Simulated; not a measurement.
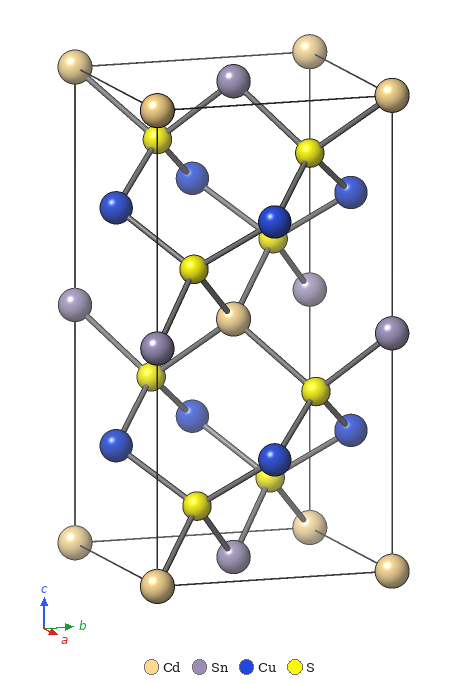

Ball-and-stick representation of a periodic structure, projected slightly off an axis. One conventional unit cell is framed, with atoms on its boundary repeated. Cell: a = 5.54 Å, b = 5.54 Å, c = 10.78 Å, α = 90.00°, β = 90.00°, γ = 90.00°.

The picture shows a generated cell, made by putting these elements into a known structure type (the compound may or may not exist in this form); the geometry isn't optimised. It went into a calculation with the program.

What is this?

Answer. It has the composition CdCu₂SnS₄. It belongs to space group I-42m (No. 121) and has a body-centred tetragonal lattice. It has 16 atoms to the cell (2 Cd, 4 Cu, 2 Sn, 8 S). Cd bonds to four S in a tetrahedral arrangement at about 2.5 Å. Each Sn atom is coordinated by four S in a distorted tetrahedral arrangement at about 2.4 Å. Around each Cu lie four S in a distorted tetrahedral arrangement at about 2.3 Å. The S atoms are each bonded to two Cu, one Cd and one Sn in a distorted tetrahedral arrangement (about 2.3 Å to Cu, 2.5 Å to Cd, 2.4 Å to Sn). The bonds build a three-dimensional framework.

Calculation details: unnamed code, DFT, PAW plane waves, r2SCAN; E_cut = 500 eV, k-points about 0.26 Å⁻¹ apart, Fermi-Dirac smearing of 0.011 eV, no spin polarisation.

How large a gap does the method give, if there is one?

Answer. A semiconductor at this level, with a gap of 0.50 eV on the k-mesh.

What charge does Bader's analysis assign to each element?

Answer. Cd +0.92 e; Cu +0.53 e; Sn +1.57 e; S -0.89 e.

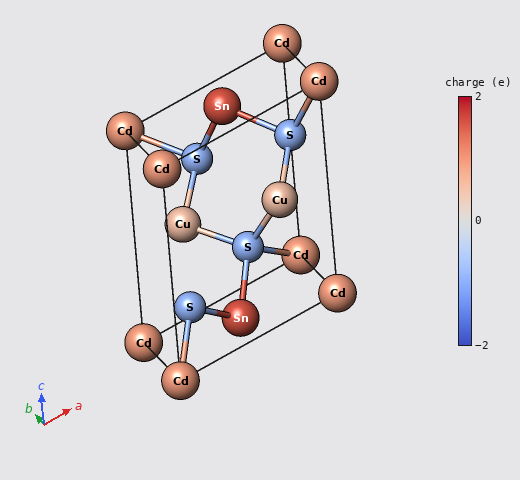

The atoms coloured by those charges. The run's cell of 8 atoms is drawn, so axes and origin can differ from the first picture.

Are forces and stress small enough to call this relaxed?

Answer. No. The largest force is 0.48 eV/Å, on S. The pressure is 2.3 GPa, so the cell would expand.

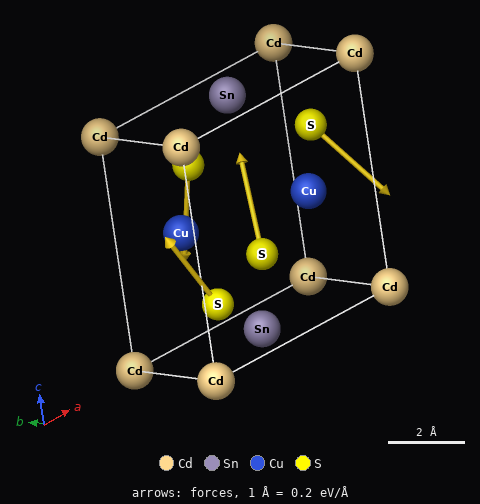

The forces as arrows. The run's cell of 8 atoms is drawn, so axes and origin can differ from the first picture.

Timing: the run behind this (8 atoms in its input) took 2.4 min (wall time) on one thread (processor not recorded). The program was a development build.
